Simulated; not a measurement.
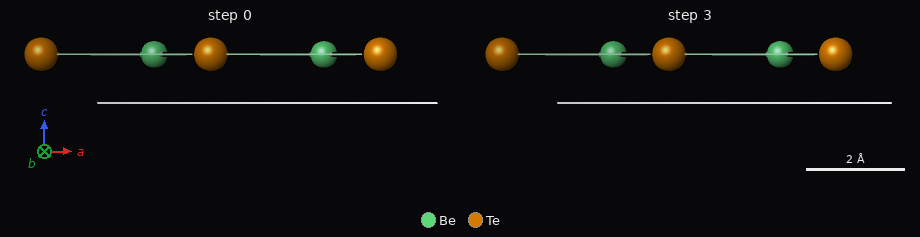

The structure of a slab of composition BeTe before (left) and after (right) a relaxation, at one scale.

Style: polyhedral. Shown: the 2 × 1 repeat of the cell, outlined in the plane, without the vacuum, along the b axis.

All numbers below come from DFT, LDA, plane waves, PAW.

The input:
```yaml
crystal:
  lattice:
    - [4.0276038854, 0.0, 0.0]
    - [-2.0138019427, 3.4880072811, 0.0]
    - [0.0, 0.0, 24.6]
  atoms:
    - { symbol: Be, position: [0.3333333333, 0.6666666667, 0.3332697473] }
    - { symbol: Te, position: [0.6666666667, 0.3333333333, 0.3333969194] }
  periodic: [true, true, false]
kpoints:
  mp_grid: { grid: [6, 6, 1] }
hamiltonian:
  xc: lda
scf:
  occupations: { method: fermi_dirac, width: 0.02 }
relax:
  f_tol: 0.005
  cell: {}
```

### What changed between the two?

After 2 accepted moves (3 points after the start) the energy has fallen by 18.5 meV per cell of the calculation. Largest force component: 0.0015 eV/Å at the start, 0.00048 eV/Å at the end. At 1 point the geometry stayed and the basis and grid were re-selected for the new cell (energy shift of 0.3 meV per cell of the calculation at most each time). The atoms keep their places relative to the cell and the layer's centre (all moves are under 0.005 Å). In the plane the drawn cell goes a 8.055 → 7.919 Å (−1.7 %), b 4.028 → 3.960 Å (−1.7 %). Among the contacts that change: Be1–Te2 2.325 → 2.286 Å. The run took 26 s on 1 × NVIDIA H100 80GB HBM3 with 2 threads of AMD EPYC 7R13 Processor (Zen 3), on a shared host, peak memory 1.3 GiB.
